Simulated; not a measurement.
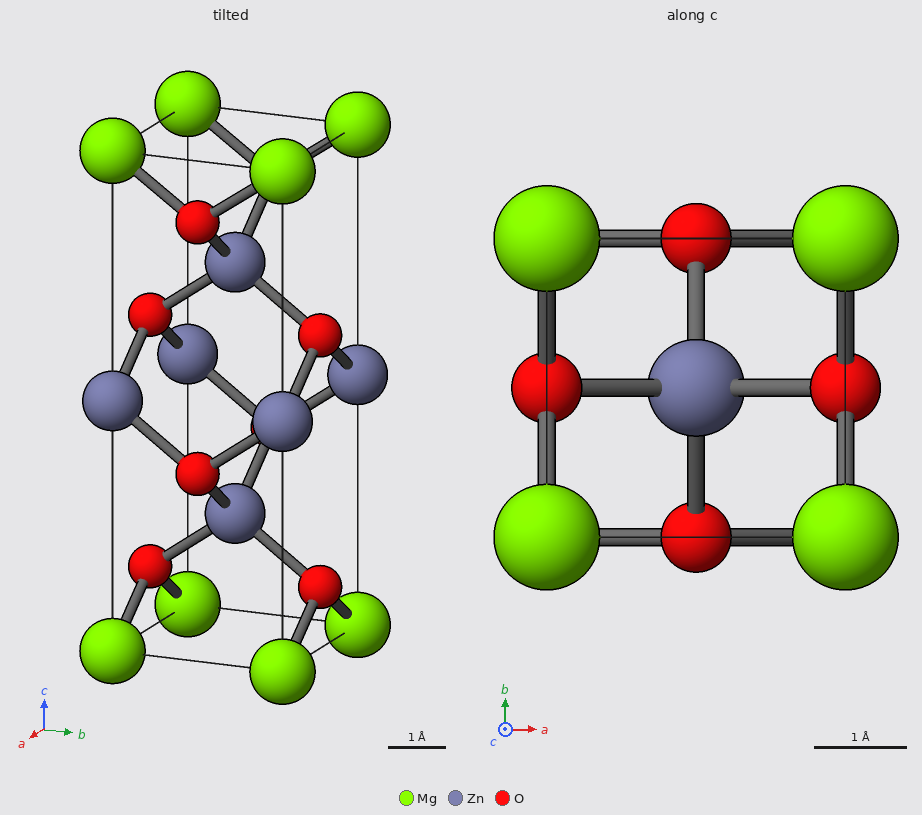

An orthographic ball-and-stick view of the structure, slightly off an axis and along the c axis. One conventional unit cell is framed, with atoms on its boundary repeated.

MgZn3O4, space group P-4m2 (No. 115), a = 3.274 Å, b = 3.274 Å, c = 9.166 Å, α = 90.00°, β = 90.00°, γ = 90.00°. Source of the structure: a structure type filled with these elements by a generator (whether the compound takes this form wasn't checked). Earlier steps of the study may have refined or changed the cell and positions. The program was used for an electronic-structure calculation on it.

This one geometry was computed with an electronic-structure code (DFT, plane waves, PAW) at three levels of theory: r2SCAN, PBE and PBEsol.

Question: Which level gives the highest pressure at this volume, and what does that say about its equilibrium volume?

Answer: Highest: PBE (0.0 GPa), which points to the largest equilibrium volume. Lowest, with the smallest volume: r2SCAN (-5.3 GPa) and PBEsol (-5.2 GPa). Levels within 0.5 GPa of each other can't be told apart.

Question: How does the band gap change with the level of theory?

Answer: PBEsol: a gap of 1.08 eV, direct; PBE: a gap of 1.18 eV, direct; r2SCAN: a gap of 1.63 eV, direct.

Question: Collect the results in a table.

Answer:
| level | cutoff (eV) | k-mesh of the run's cell | gap (eV) | pressure (GPa) |
| --- | --- | --- | --- | --- |
| r2SCAN | 500 | 8×8×4 | 1.63 | -5.3 |
| PBE | 420 | 8×8×4 | 1.18 | 0.0 |
| PBEsol | 420 | 8×8×4 | 1.08 | -5.2 |

Gaps are taken on the k-mesh, the band path or extra points of each run.

Wall time of the runs with 8 atoms in the input: PBE single point, 1.7 min; PBEsol single point, 1.7 min; r2SCAN single point, 2.5 min. They ran on one thread of Intel Xeon 6975P-C (Granite Rapids). Launch command: `dft run input.yaml --threads 1 --pin off --max-ram 2560MiB --backend cpu --events-out ev --progress --plain --runs-dir out`. Each time covers all that its run computed. The hosts were shared, so the times are rough. The program was a development build.
